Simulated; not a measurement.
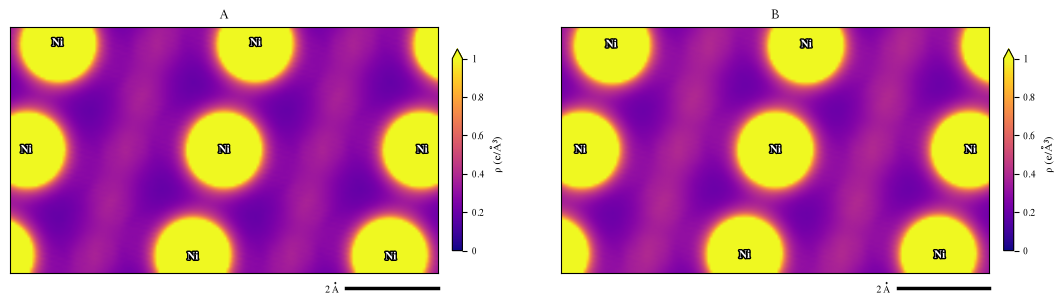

Ni. The valence pseudo-density of two cells that differ in size, on the (001) plane of each (indices in the axes of the calculation cell), at one length scale and on one colour scale; one has 10.2 and the other 10.7 Å³ an atom.

All numbers below come from an electronic-structure code, DFT, BLYP, plane waves (420 eV) with PAW, scalar-relativistic.

The larger cell:

```cif
data_structure
_symmetry_space_group_name_H-M 'P 1'
_symmetry_Int_Tables_number 1
_cell_length_a 4.3081
_cell_length_b 4.3081
_cell_length_c 2.4563
_cell_angle_alpha 98.006
_cell_angle_beta 98.006
_cell_angle_gamma 147.321
_cell_volume 21.39
loop_
_atom_site_label
_atom_site_type_symbol
_atom_site_fract_x
_atom_site_fract_y
_atom_site_fract_z
_atom_site_occupancy
Ni1 Ni 0.99998 0.00002 0.00000 1
Ni2 Ni 0.75002 0.24998 0.50000 1
```

The smaller cell: a = 4.245 Å, b = 4.245 Å, c = 2.420 Å, α = 98.01°, β = 98.01°, γ = 147.32°.

Question: Which is the denser cell? Describe the effect of the change.

Answer: Panel B is the smaller cell, by 4 % in volume. From the larger cell to the smaller, one Ni–Ni contact goes from 2.42 to 2.39 Å, and the density at its midpoint from 0.35 to 0.37 e/Å³; the pressure goes from 17 to 28 GPa.

Cost: of two timed runs behind this (BLYP equation of state; inputs of 2 atoms), the shorter took 58 s of wall time and the longer 61 s, on 2 threads of Intel Xeon Platinum 8488C (Sapphire Rapids). The hosts were shared with other jobs. The program was a development build.
